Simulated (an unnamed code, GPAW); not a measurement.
# A 6-layer slab of Co(0001): converging a work function

Wanted: a convergence study on the slab a 6-layer slab of Co(0001).

Program: GPAW 26.7.0 and the unnamed code. Level of theory: unnamed-code plane waves; slab in vacuum with a dipole correction, relaxation, in the first sound run; inputs show where later runs differ. Results are calculated unless marked as measured.

## Step 1: The starting structure

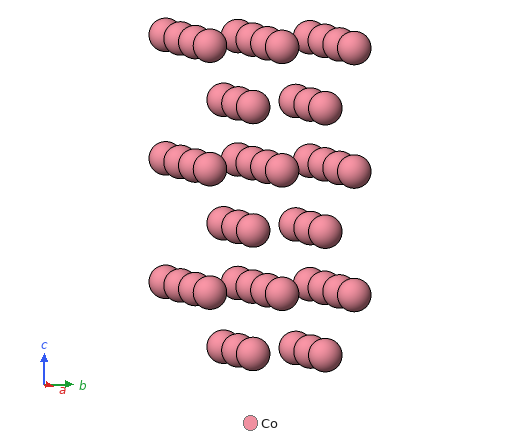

The cell as given, from the side, with the c axis up (cobalt pink). 3×2×1 cells are drawn. Some periodic images of atoms are drawn too.

The cell holds 6 atoms: 6 Co. Cell: a = 2.510 Å, b = 2.510 Å, c = 28.178 Å, α = 90.0°, β = 90.0°, γ = 60.0°. Vacuum lies along c.

## Step 2: Relaxation

The atoms are relaxed first, since the surface dipole, and with it the work function, follows the positions of the outer layers. The lowest 3 atoms are held at bulk positions and keep their forces.

input.yaml reads:

```yaml
crystal:
  lattice:
    - [2.51, 0.0, 0.0]
    - [1.255, 2.1737237635, 0.0]
    - [0.0, 0.0, 28.17805]
  atoms:
    - { symbol: Co, position: [0.6666666667, 0.6666666667, 0.3193975453], spin: 1.7 }
    - { symbol: Co, position: [0.0, 0.0, 0.3916385272], spin: 1.7 }
    - { symbol: Co, position: [0.6666666667, 0.6666666667, 0.4638795091], spin: 1.7 }
    - { symbol: Co, position: [0.0, 0.0, 0.5361204909], spin: 1.7 }
    - { symbol: Co, position: [0.6666666667, 0.6666666667, 0.6083614728], spin: 1.7 }
    - { symbol: Co, position: [0.0, 0.0, 0.6806024547], spin: 1.7 }
magnetization:
  spin_polarized: true
kpoints:
  mp_grid: { grid: [14, 14, 1] }
hamiltonian:
  xc: pbe
scf:
  occupations: { method: fermi_dirac, width: 0.1 }
efield:
  axis: 3
  dipole_correction: true
  ramp_width: 0.05
relax:
  f_tol: 0.02
  max_steps: 60
  constraints: [{ sites: [0, 1, 2] }]
output:
  write_potential: true
  write_density: true
  volumetric_format: npy
```

The run is started by

```console
dft run input.yaml --threads 4 --pin off --max-ram 8192MiB --backend cpu --events-out ev --progress --plain --runs-dir out
```

Numbers of over 12 decimals in the logs are rounded to 6 here.

Output:

```text
Engine: dft, x86_64-unknown-linux-gnu
Pseudopotentials: kind: paw
Pseudopotential: Co, paw, valence charge 17, recommended cutoff 420 eV (normal), Co.paw
Functional definition: PBE
  parameter kappa = 0.804
  parameter beta = 0.066725
  exchange = pbe_x(kappa = kappa, mu = beta*pi^2/3)
  correlation = pbe_c(beta = beta)
Crystal: 6 atoms, lattice volume = 153.741 Å³
Basis set: ecut = 420 eV, 3017 PW (Γ), exchange–correlation on 36×36×384 points (8 copies of the dense FFT grid, shifted against one another)
Bands: 68, of which v1, the nominal top of the filled ones, is band 51 counted from 1 (50 counted from 0)
Symmetry: 6 space group operations
k-points: 24 of 196 (time reversal used)
Non-local potential: Co, projectors of the file, l = 0: 3, l = 1: 2, l = 2: 3, l = 3: 1
PAW form: soft (Blöchl's): semilocal exchange-correlation on the pseudo side does not see the compensation charge
PAW one-centre angular grid: Co, 590 points (default); XC on 64 Gauss nodes
Initial density: superposition of atomic densities (neutral atoms: chi_scale 0, normalization atom)
Starting moments: Σ|m| = 10.2 μB on 6 of 6 sites
Initial wavefunctions: pseudopotential atomic-orbital guess
Functional: x = pbe(κ = 0.804, μ = 0.219515), c = pbe(β = 0.066725)
SCF iter   1: F=—  HF=-30752.916654 eV  |F-HF|=—  |Δ(HF+E_count)|=         —  Δρ=5.85e-2 (↑1.25e-2 ↓5.85e-2)  dr2=9.49e0  dr2_m=9.92e-1  M=10.176 μB ∫|m|=10.499 μB  β_m=1.00  ethr=3.10e-3  p=0.000 e·Å  D=5.84e-13 V/Å  ΔV_dip=-0.00 eV  dr2_dipole=5.38e-7  V_vac-E_F(+/−)=7.55/7.55 eV  ⟨swp⟩=10.0  Hψ=16057  notcnv=0  defer=61
Mixer restart at iter 1: flushing history
efield: sawtooth ramp at fractional position 0.9750 (placed from the atoms, in the widest stretch of the axis that holds none; the zero of the levels goes with the place), width 0.0500; the density the first Hamiltonian is built on has a dipole p = 0.000 e·Å; the dipole correction subtracts the counter field D = 5.84e-13 V/Å, which shifts the + side's vacuum level by -0.00 eV against the − side's; the planar-averaged density in the ramp window peaks in size at 3.3e-6 e/Å³
preconditioner: auto → LDOS  [metal: Δε(μ)=0.005 eV  Ē_g=7.373 eV  σ=0.100 eV  W_gap=0.01  n_scr=22 (ndim 8)  ℏωp=22.0 eV  f_vac=0.521  D(μ)=6.94/eV (n_scr^D=24)]
spin=Collinear: LDOS preconditioning applied to the charge; magnetization (m = ρ↑ − ρ↓) channel mixes plain (no charge-response kernel on spin).
SCF iter   2: F=—  HF=-30751.716347 eV  |F-HF|=—  |Δ(HF+E_count)|=    1.20e0  Δρ=1.28e-2 (↑1.28e-2 ↓8.67e-3)  dr2=6.20e-1  dr2_m=1.07e-1  M=10.182 μB ∫|m|=10.912 μB  β_m=0.34  ethr=3.10e-3  p=-0.000 e·Å  D=-1.03e-5 V/Å  ΔV_dip=0.00 eV  dr2_dipole=1.01e-7  V_vac-E_F(+/−)=6.54/6.53 eV  ⟨swp⟩=2.7  Hψ=5787  notcnv=0  defer=138
density mixer auto → msr1: a metal under ldos (density of states about μ 3.27 of a free-electron gas's, 22 screened modes)
SCF iter   3: F=—  HF=-30753.661345 eV  |F-HF|=—  |Δ(HF+E_count)|=    1.94e0  Δρ=5.26e-3 (↑5.26e-3 ↓4.63e-3)  dr2=1.05e-1  dr2_m=2.14e-2  M=10.170 μB ∫|m|=11.018 μB  β_m=0.48  ethr=6.08e-4  p=-0.000 e·Å  D=-1.30e-5 V/Å  ΔV_dip=0.00 eV  dr2_dipole=5.16e-9  V_vac-E_F(+/−)=5.93/5.93 eV  ⟨swp⟩=2.9  Hψ=5454  notcnv=0  defer=140
SCF iter   4: F=—  HF=-30755.203537 eV  |F-HF|=—  |Δ(HF+E_count)|=         —  Δρ=5.23e-3 (↑5.23e-3 ↓2.95e-3)  dr2=6.77e-2  dr2_m=7.23e-3  M=10.208 μB ∫|m|=11.206 μB  β_m=0.48  ethr=1.03e-4  p=-0.000 e·Å  D=-1.12e-5 V/Å  ΔV_dip=0.00 eV  dr2_dipole=7.69e-9  V_vac-E_F(+/−)=5.27/5.27 eV  ⟨swp⟩=2.9  Hψ=6835  notcnv=0  defer=139
SCF iter   5: F=—  HF=-30755.432407 eV  |F-HF|=—  |Δ(HF+E_count)|=   2.29e-1  Δρ=2.49e-3 (↑2.10e-3 ↓2.49e-3)  dr2=2.02e-2  dr2_m=1.47e-3  M=10.126 μB ∫|m|=11.142 μB  β_m=0.69  ethr=6.64e-5  p=-0.000 e·Å  D=-8.74e-6 V/Å  ΔV_dip=0.00 eV  dr2_dipole=2.42e-8  V_vac-E_F(+/−)=5.14/5.14 eV  ⟨swp⟩=2.1  Hψ=5897  notcnv=0  defer=163
SCF iter   6: F=—  HF=-30755.482711 eV  |F-HF|=—  |Δ(HF+E_count)|=   5.03e-2  Δρ=1.34e-3 (↑1.12e-3 ↓1.34e-3)  dr2=5.76e-3  dr2_m=1.76e-4  M=10.080 μB ∫|m|=11.110 μB  β_m=0.78  ethr=1.98e-5  p=-0.000 e·Å  D=-3.16e-6 V/Å  ΔV_dip=0.00 eV  dr2_dipole=1.75e-9  V_vac-E_F(+/−)=5.06/5.06 eV  ⟨swp⟩=2.3  Hψ=6094  notcnv=0  defer=166
SCF iter   7: F=—  HF=-30755.488294 eV  |F-HF|=—  |Δ(HF+E_count)|=   5.58e-3  Δρ=1.53e-3 (↑1.53e-3 ↓1.12e-3)  dr2=8.87e-3  dr2_m=1.01e-4  M=10.061 μB ∫|m|=11.098 μB  β_m=0.60  ethr=5.65e-6  p=-0.000 e·Å  D=-2.41e-6 V/Å  ΔV_dip=0.00 eV  dr2_dipole=2.17e-8  V_vac-E_F(+/−)=5.02/5.02 eV  ⟨swp⟩=2.4  Hψ=6362  notcnv=0  defer=170
SCF iter   8: F=—  HF=-30755.486511 eV  |F-HF|=—  |Δ(HF+E_count)|=   1.78e-3  Δρ=1.43e-4 (↑8.89e-5 ↓1.43e-4)  dr2=4.90e-5  dr2_m=9.02e-6  M=10.057 μB ∫|m|=11.098 μB  β_m=0.70  ethr=5.65e-6  p=-0.000 e·Å  D=-4.68e-7 V/Å  ΔV_dip=0.00 eV  dr2_dipole=2.57e-11  V_vac-E_F(+/−)=5.00/5.00 eV  ⟨swp⟩=3.1  Hψ=6743  notcnv=0  defer=170
SCF iter   9: F=—  HF=-30755.486548 eV  |F-HF|=—  |Δ(HF+E_count)|=   3.80e-5  Δρ=6.03e-5 (↑4.66e-5 ↓6.03e-5)  dr2=1.56e-5  dr2_m=1.57e-6  M=10.055 μB ∫|m|=11.100 μB  β_m=0.72  ethr=4.80e-8  p=-0.000 e·Å  D=-4.37e-7 V/Å  ΔV_dip=0.00 eV  dr2_dipole=4.65e-11  V_vac-E_F(+/−)=4.99/4.99 eV  ⟨swp⟩=2.3  Hψ=5938  notcnv=0  defer=170
SCF iter  10: F=—  HF=-30755.486554 eV  |F-HF|=—  |Δ(HF+E_count)|=   5.40e-6  Δρ=2.61e-5 (↑1.28e-5 ↓2.61e-5)  dr2=2.22e-6  dr2_m=1.78e-7  M=10.054 μB ∫|m|=11.101 μB  β_m=0.78  ethr=1.53e-8  p=0.000 e·Å  D=1.56e-7 V/Å  ΔV_dip=-0.00 eV  dr2_dipole=9.05e-10  V_vac-E_F(+/−)=4.98/4.98 eV  ⟨swp⟩=2.1  Hψ=4653  notcnv=0  defer=170
SCF iter  11: F=-30755.486553 eV  HF=-30755.486555 eV  |F-HF|=1.79e-6  |Δ(HF+E_count)|=   1.06e-6  Δρ=2.59e-5 (↑1.78e-5 ↓2.59e-5)  dr2=2.17e-6  dr2_m=6.35e-8  M=10.054 μB ∫|m|=11.101 μB  ethr=2.17e-9  p=-0.000 e·Å  D=-5.17e-7 V/Å  ΔV_dip=0.00 eV  dr2_dipole=9.69e-10  V_vac-E_F(+/−)=4.98/4.98 eV  ⟨swp⟩=9.2  Hψ=26541  notcnv=0
SCF 1 converged in 11 iterations: F = -30755.486553 eV  dr2 = 2.17e-6
  greatest PAW one-centre occupation: 1.002 electrons in one spin orbital (limit 2), on the Co atom at site 0 (counted from 0), in its partial waves of l = 1
relax step   1: F+E_penalty+E_count = -30755.48655314 eV  Δ(F+E_penalty+E_count) = +0.000e0 eV  max|allowed force component| = 4.545e-1 eV/Å  Δτ_max = 0.0000 Å  (11 SCF iters, dr2 threshold 1.00e-5 eV, accepted)
Initial density: handed on by an earlier stage of this run
Starting moments: Σ|m| = 10.2 μB on 6 of 6 sites; this step starts from the density that it was given
Initial wavefunctions: those handed on with the density
[...]
preconditioner: auto → LDOS  [metal: Δε(μ)=0.044 eV  Ē_g=7.257 eV  σ=0.100 eV  W_gap=0.11  n_scr=14 (ndim 8)  ℏωp=22.0 eV  f_vac=0.531  D(μ)=5.73/eV (n_scr^D=22)]
spin=Collinear: LDOS preconditioning applied to the charge; magnetization (m = ρ↑ − ρ↓) channel mixes plain (no charge-response kernel on spin).
SCF iter   2: F=—  HF=-30755.512969 eV  |F-HF|=—  |Δ(HF+E_count)|=   5.99e-5  Δρ=1.50e-4 (↑1.50e-4 ↓1.28e-4)  dr2=6.40e-4  dr2_m=2.80e-6  M=10.009 μB ∫|m|=11.037 μB  β_m=0.31  ethr=1.66e-6  p=0.002 e·Å  D=1.97e-3 V/Å  ΔV_dip=-0.06 eV  dr2_dipole=3.57e-4  V_vac-E_F(+/−)=4.93/4.99 eV  ⟨swp⟩=2.0  Hψ=4662  notcnv=0  defer=177
density mixer auto → msr1: a metal under ldos (density of states about μ 2.88 of a free-electron gas's, 22 screened modes)
SCF iter   3: F=—  HF=-30755.512958 eV  |F-HF|=—  |Δ(HF+E_count)|=   1.16e-5  Δρ=1.64e-4 (↑1.64e-4 ↓8.23e-5)  dr2=1.94e-4  dr2_m=1.34e-5  M=10.009 μB ∫|m|=11.037 μB  β_m=0.45  ethr=6.27e-7  p=0.002 e·Å  D=1.85e-3 V/Å  ΔV_dip=-0.05 eV  dr2_dipole=9.73e-5  V_vac-E_F(+/−)=4.93/4.98 eV  ⟨swp⟩=1.7  Hψ=3621  notcnv=0  defer=177
SCF iter   4: F=—  HF=-30755.512974 eV  |F-HF|=—  |Δ(HF+E_count)|=   1.63e-5  Δρ=9.37e-5 (↑3.92e-5 ↓9.37e-5)  dr2=1.49e-5  dr2_m=3.81e-6  M=10.010 μB ∫|m|=11.038 μB  β_m=0.43  ethr=1.90e-7  p=0.002 e·Å  D=1.90e-3 V/Å  ΔV_dip=-0.05 eV  dr2_dipole=1.99e-6  V_vac-E_F(+/−)=4.93/4.98 eV  ⟨swp⟩=1.8  Hψ=3852  notcnv=0  defer=177
SCF iter   5: F=—  HF=-30755.512981 eV  |F-HF|=—  |Δ(HF+E_count)|=   6.54e-6  Δρ=4.21e-5 (↑4.05e-5 ↓4.21e-5)  dr2=1.67e-6  dr2_m=2.21e-6  M=10.010 μB ∫|m|=11.038 μB  β_m=0.66  ethr=1.46e-8  p=0.002 e·Å  D=1.93e-3 V/Å  ΔV_dip=-0.05 eV  dr2_dipole=5.97e-7  V_vac-E_F(+/−)=4.93/4.98 eV  ⟨swp⟩=2.5  Hψ=5453  notcnv=0  defer=177
SCF iter   6: F=—  HF=-30755.512987 eV  |F-HF|=—  |Δ(HF+E_count)|=   6.51e-6  Δρ=2.82e-5 (↑2.82e-5 ↓1.03e-5)  dr2=9.66e-6  dr2_m=2.77e-7  M=10.011 μB ∫|m|=11.039 μB  β_m=0.56  ethr=1.64e-9  p=0.002 e·Å  D=1.99e-3 V/Å  ΔV_dip=-0.06 eV  dr2_dipole=3.43e-6  V_vac-E_F(+/−)=4.93/4.98 eV  ⟨swp⟩=2.8  Hψ=6443  notcnv=0  defer=177  recentre
SCF iter   7: F=—  HF=-30755.512987 eV  |F-HF|=—  |Δ(HF+E_count)|=   4.52e-8  Δρ=1.27e-5 (↑1.27e-5 ↓9.32e-6)  dr2=1.03e-6  dr2_m=7.03e-8  M=10.011 μB ∫|m|=11.039 μB  β_m=0.58  ethr=1.64e-9  p=0.002 e·Å  D=2.01e-3 V/Å  ΔV_dip=-0.06 eV  dr2_dipole=4.59e-7  V_vac-E_F(+/−)=4.92/4.98 eV  ⟨swp⟩=2.5  Hψ=5446  notcnv=0  defer=177
SCF iter   8: F=—  HF=-30755.512987 eV  |F-HF|=—  |Δ(HF+E_count)|=   8.54e-8  Δρ=7.54e-6 (↑7.54e-6 ↓5.85e-6)  dr2=9.02e-8  dr2_m=2.89e-8  M=10.011 μB ∫|m|=11.039 μB  β_m=0.55  ethr=1.01e-9  p=0.002 e·Å  D=2.01e-3 V/Å  ΔV_dip=-0.06 eV  dr2_dipole=2.54e-9  V_vac-E_F(+/−)=4.92/4.98 eV  ⟨swp⟩=2.1  Hψ=4539  notcnv=0  defer=177
SCF iter   9: F=—  HF=-30755.512987 eV  |F-HF|=—  |Δ(HF+E_count)|=   2.99e-8  Δρ=2.81e-6 (↑2.41e-6 ↓2.81e-6)  dr2=2.01e-7  dr2_m=5.76e-9  M=10.011 μB ∫|m|=11.039 μB  β_m=0.55  ethr=8.84e-11  p=0.002 e·Å  D=2.00e-3 V/Å  ΔV_dip=-0.06 eV  dr2_dipole=1.13e-7  V_vac-E_F(+/−)=4.92/4.98 eV  ⟨swp⟩=2.9  Hψ=5724  notcnv=0  defer=177
SCF iter  10: F=—  HF=-30755.512987 eV  |F-HF|=—  |Δ(HF+E_count)|=   2.91e-8  Δρ=1.22e-6 (↑1.22e-6 ↓9.75e-7)  dr2=1.52e-8  dr2_m=8.05e-10  M=10.011 μB ∫|m|=11.039 μB  β_m=0.49  ethr=8.84e-11  p=0.002 e·Å  D=2.00e-3 V/Å  ΔV_dip=-0.06 eV  dr2_dipole=5.83e-9  V_vac-E_F(+/−)=4.92/4.98 eV  ⟨swp⟩=1.2  Hψ=3296  notcnv=0  defer=177
SCF iter  11: F=-30755.512987 eV  HF=-30755.512987 eV  |F-HF|=2.78e-8  |Δ(HF+E_count)|=   3.45e-9  Δρ=3.55e-6 (↑6.01e-7 ↓3.55e-6)  dr2=3.19e-8  dr2_m=3.62e-9  M=10.011 μB ∫|m|=11.039 μB  ethr=1.49e-11  p=0.002 e·Å  D=2.00e-3 V/Å  ΔV_dip=-0.06 eV  dr2_dipole=1.09e-9  V_vac-E_F(+/−)=4.92/4.98 eV  ⟨swp⟩=7.3  Hψ=20068  notcnv=0
SCF 4 converged in 11 iterations: F = -30755.512987 eV  dr2 = 3.19e-8
relax step   4: F+E_penalty+E_count = -30755.51298710 eV  Δ(F+E_penalty+E_count) = -2.619e-4 eV  max|allowed force component| = 7.528e-4 eV/Å  Δτ_max = 0.0103 Å  (11 SCF iters, accepted)
NSCF: frozen V_eff on 24 k-points
the band table was solved once a step of the walk had ended and its energy, with any forces and stress, was formed, with the checks that follow a solve (17694 applications of the Hamiltonian). They found nothing against the state; the energy, forces and stress were not computed again (output.eigenvalues in the input reference)
WARN: The output density's exchange-correlation potential varies sharply where the density is thin. Do not read a vacuum level from v_tot or v_xc, or from such a field of the output density. On a cell that repeats whose density bears no net charge and no dipole along the vacuum's axis use v_es (v_loc + v_h of the components); under efield.dipole_correction with no amplitude use v_es + v_field, which holds any externa [...]
SCF converged after 11 iterations
Magnetization: 10.0113 μB (56.0056 up, 45.9944 down)
Absolute magnetization: 11.0429 μB (∫|ρ↑−ρ↓|, with the PAW one-centre terms)
Spin contamination: 0.2070 ħ² per cell (⟨S²⟩ above its minimum at these occupations)
Per-site moments (μB) at R_I (Å): [(1.808404, 1.030734), (1.744355, 1.030734), (1.697214, 1.015617), (1.694391, 1.015617), (1.729301, 1.001699), (1.782818, 1.001699)]
Free energy (F): -30755.512987 eV
Harris-Foulkes:  -30755.512987 eV  (|F-HF|=2.78e-8)
Internal energy: -30755.318800 eV  (E = F + TS)
E sigma→0 (E₀):  -30755.415894 eV
Entropy (-TS):   -0.194187 eV (-32.364 meV/atom)
Fermi energy:    5.153361 eV
Dipole field:    D = 0.002051 V/Å  (p = 0.001743 e·Å, saw-weighted, corrected)
Work function:   Φ+ = 4.9243 eV   Φ− = 4.9821 eV
Levels:          The Fermi level and band energies are counted from a zero that moves with the ramp; work functions are not
--- Per-component energies (eV) ---
  E_band       = -2839.628175
  E_kinetic    = 2715.515613
  E_local      = -285907.115519  (includes V_loc(G=0)·N_el)
  E_nonlocal   = 2729.778099
  E_hartree    = 140892.043475
  E_xc         = -950.043102
  E_vxc        = -1225.613500  (∫ρ·V_xc dr)
  E_paw        = -9093.940799  (= ΣΔE_a)
  E_vpaw       = -2936.320453  (= ΣTr[D̂ρ^β])
  E_aug_tail   = 0.000448  (compensation charges beyond the density's cutoff)
  E_efield     = 0.000002  (sawtooth field / dipole correction)
  E_vefield    = 0.007483  (∫n·V_field dr)
  E_ewald      = 118858.442983
  E_smearing   = -0.194187  (= −TS)
  E_closure    = 0.000000  (closes the sum)
  Σ components = -30755.512987   (vs F -30755.512987, Δ=0.00e0)
--- Forces (eV/Å), atoms counted from 1 ---
  atom   1  Co     0.00000000     0.00000000     0.46116194
  atom   2  Co     0.00000000     0.00000000    -0.42208372
  atom   3  Co    -0.00000000    -0.00000000    -0.03813771
  atom   4  Co     0.00000000     0.00000000    -0.00069688
  atom   5  Co    -0.00000000    -0.00000000     0.00047798
  atom   6  Co     0.00000000    -0.00000000    -0.00075280
  max |Σ_I F_I| component: 3.12e-5 eV/Å
--- Band table (eV; the first three rows and the last of 48) ---
  k-point 0 ↑: bands = [... 47 lower, 3.2775, 3.3086, 3.5243, 3.5243, 3.8169, 3.8169, 4.0815, 4.0815, ... 13 higher]
  k-point 1 ↑: bands = [... 47 lower, 3.2401, 3.2464, 3.5036, 3.5046, 3.7103, 3.8024, 3.8584, 4.0090, ... 13 higher]
  k-point 2 ↑: bands = [... 47 lower, 3.0951, 3.2394, 3.2409, 3.4781, 3.4982, 3.7737, 3.7804, 4.0718, ... 13 higher]
  k-point 23 ↓: bands = [... 47 lower, 5.9143, 5.9919, 6.0756, 6.1020, 6.1512, 6.2254, 6.2331, 9.9535, ... 13 higher]
--- Relaxed structure (4 steps of the walk, 4 accepted, 0 SCFs on fresh bases) ---
  F+E_penalty+E_count = -30755.51298710 eV   max|allowed force component| = 7.528e-4 eV/Å
  atoms:
    - { symbol: Co, position: [0.666667, 0.666667, 0.319398] }
    - { symbol: Co, position: [0.0, 0.0, 0.391639] }
    - { symbol: Co, position: [0.666667, 0.666667, 0.463880] }
    - { symbol: Co, position: [-6.657762697244987e-19, 0, 0.534518] }
    - { symbol: Co, position: [0.666667, 0.666667, 0.606901] }
    - { symbol: Co, position: [-1.890219898827933e-18, 0, 0.676053] }
```

Run time: 36 s. Hardware: 4 threads of AMD EPYC 9R14 (Zen 4), shared host; peak memory 0.81 GiB.

The steps of the relaxation:

| step | energy less that of the first step (eV) | largest force component (eV/Å) |
| --- | --- | --- |
| 1 | 0.0000 | 0.4545 |
| 2 | -0.0169 | 0.2836 |
| 3 | -0.0262 | 0.0575 |
| 4 | -0.0264 | 0.0008 |

Forces are held to the 6 operations that the run works with; a distortion that breaks them can't arise in this run.

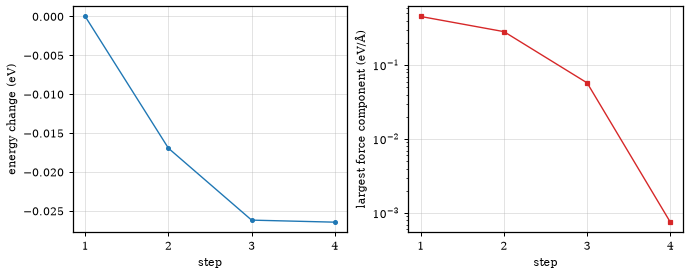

Energy and largest force along the relaxation.

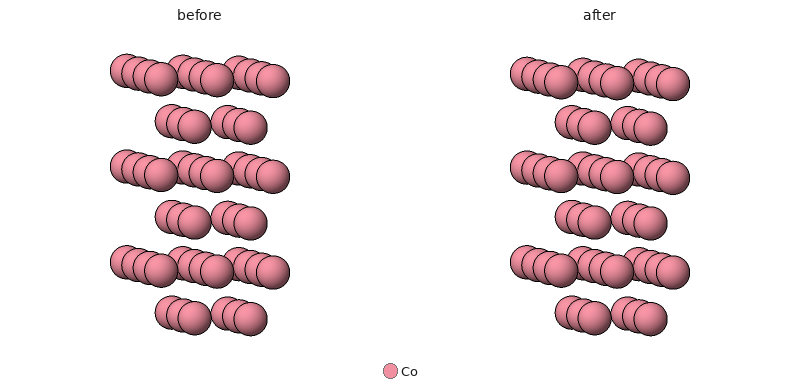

The structure before and after the relaxation, drawn at the same scale.

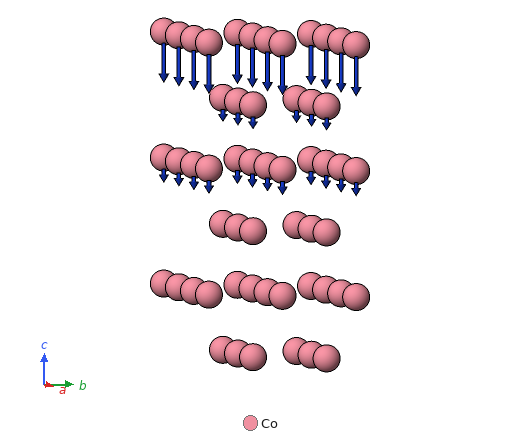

Displacements in the relaxation, exaggerated; the longest in the cell stands for 0.13 Å. 3×2×1 cells are drawn. Some periodic images of atoms are drawn too.

The atoms that moved most (Å):

| atom | dx | dy | dz | length |
| --- | --- | --- | --- | --- |
| Co6 | 0.000 | 0.000 | -0.128 | 0.128 |
| Co4 | 0.000 | 0.000 | -0.045 | 0.045 |
| Co5 | 0.000 | 0.000 | -0.041 | 0.041 |

The relaxed structure:

```xyz
6
Lattice="2.5100 0.0000 0.0000 1.2550 2.1737 0.0000 0.0000 0.0000 28.1780" Properties=species:S:1:pos:R:3
Co    2.5100    1.4491    9.0000
Co    0.0000    0.0000   11.0356
Co    2.5100    1.4491   13.0712
Co    0.0000    0.0000   15.0617
Co    2.5100    1.4491   17.1013
Co    0.0000    0.0000   19.0498
```

Numbers from this step:

| Quantity | Value |
| --- | --- |
| free energy | -30755.5130 eV |
| smearing term TS | 0.1942 eV |
| magnetization | 10.01 μB |
| absolute magnetization | 11.04 μB |
| site moments | 1.808, 1.744, 1.697, 1.694, 1.729, 1.783 μB |
| symmetry operations | 6 |
| upper work function | 4.924 eV |
| lower work function | 4.982 eV |
| dipole along the normal | 0.001743 e·Å |
| dipole field | 0.002051 V/Å |
| vacuum level above | 10.08 eV |
| vacuum level below | 10.14 eV |

[end of part 1 of 3]

[Logs are printed without paths, hosts, clocks, repeated set-up lines and the standing remarks that a program may print on its own settings, such as how far it seeks lower states.]

[Hosts, paths, dates, database ids (printed as entryN), source tags and the programs' standing remarks are cut or masked in the printed files.]
